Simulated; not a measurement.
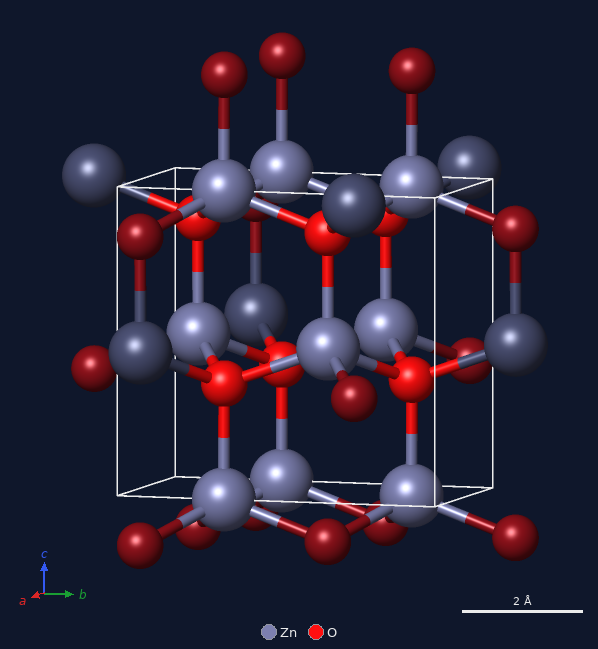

Figure: ball-and-stick view slightly off an axis. One conventional unit cell is framed, with atoms on its boundary repeated. Every bond is drawn to its end, so some atoms lie outside the box, in fainter colours.

ZnO, space group Cmc2_1 (No. 36), a = 3.122 Å, b = 5.604 Å, c = 5.211 Å, α = 90.00°, β = 90.00°, γ = 90.00°. Origin of the cell: a structure type filled with these elements by a generator (whether the compound takes this form wasn't checked). The cell was then strained or its atoms displaced on purpose. It went into a calculation with the program.

This one geometry was computed with an electronic-structure code (DFT, plane waves, PAW) at three levels of theory: PBE, HSE06 and r2SCAN. It was relaxed with r2SCAN and then strained.

> Which level gives the highest pressure at this volume, and what does that say about its equilibrium volume?

Highest: PBE (11.9 GPa), which points to the largest equilibrium volume. Lowest, with the smallest volume: r2SCAN (5.6 GPa). Levels within 0.5 GPa of each other can't be told apart.

> How does the band gap change with the level of theory?

PBE: a gap of 0.79 eV, direct; r2SCAN: a gap of 1.23 eV, direct; HSE06: a gap of 2.54 eV, direct.

> Collect the results in a table.

| level | cutoff (eV) | k-mesh of the run's cell | gap (eV) | pressure (GPa) |
| --- | --- | --- | --- | --- |
| PBE | 420 | 12×12×6 | 0.79 | 11.9 |
| HSE06 | 420 | 6×6×4 | 2.54 | 7.4 |
| r2SCAN | 500 | 12×12×6 | 1.23 | 5.6 |

Gaps are taken on the k-mesh, the band path or extra points of each run.

Wall-clock times with 4 atoms in the input: PBE single point, 5.5 s; r2SCAN single point, 12 s; HSE06 single point, 50 s. They ran on 4 threads (processor not recorded). Each time covers all that its run computed. The program was a development build.
